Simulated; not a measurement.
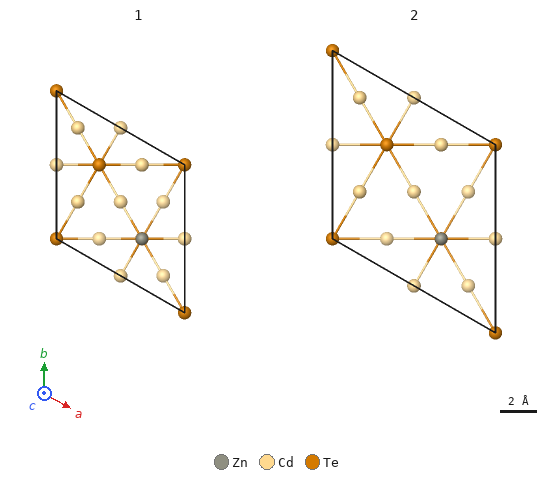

Two geometries of a crystal of ZnCd$_{3}$Te$_{2}$ (a generated structure, set up in R-3m) (coarse preliminary run), drawn at one scale. One is the start of a relaxation, the other its converged end. The picture is a ball-and-stick view of the conventional cell (3 times the calculation's cell), seen along the c axis. Lengths and directions refer to the drawn axes.

All numbers below come from DFT PBE, scalar-relativistic, plane waves, PAW. Set-up: plane-wave cutoff 420 eV; k-point mesh 3 × 3 × 3; occupations gaussian; smearing width 0.1 eV; no spin polarisation; cell and atoms relaxed; force threshold 0.04 eV/Å; at most 70 steps.

### Which of the two is the end point?

Structure 2 is the relaxed one. The energy falls by 3.075 eV per cell of the calculation in 10 accepted moves (12 points after the start). Largest force component: 0.5 eV/Å at the start, 0.019 eV/Å at the end. The pressure goes from 13.35 to −0.10 GPa. The SCF was repeated twice at an unchanged geometry on a basis and grid sized afresh for the cell, which shifted the energy by 0.177 eV per cell of the calculation at most. The largest moves relative to the cell, 0.12 Å, are those of Te atoms. Cd and Zn stay in place. Cell: a = b 8.434 → 10.728 Å (+27.2 %), c 8.983 → 8.696 Å (−3.2 %). Volume +56.6 %. Some distances before and after: Cd–Te 2.499 → 3.126 Å, Te–Zn 2.433 → 2.473 Å. Among the angles between lasting bonds that change: Zn–Te–Cd 103.0° → 97.8°, Cd–Te–Cd 115.1° → 118.2°. The space group stays R-3m (No. 166). Cost: 4.5 min on 1 thread of Intel(R) Xeon(R) Processor @ 2.50GHz (Skylake/Cascade Lake), on a shared host, peak memory 0.57 GiB.
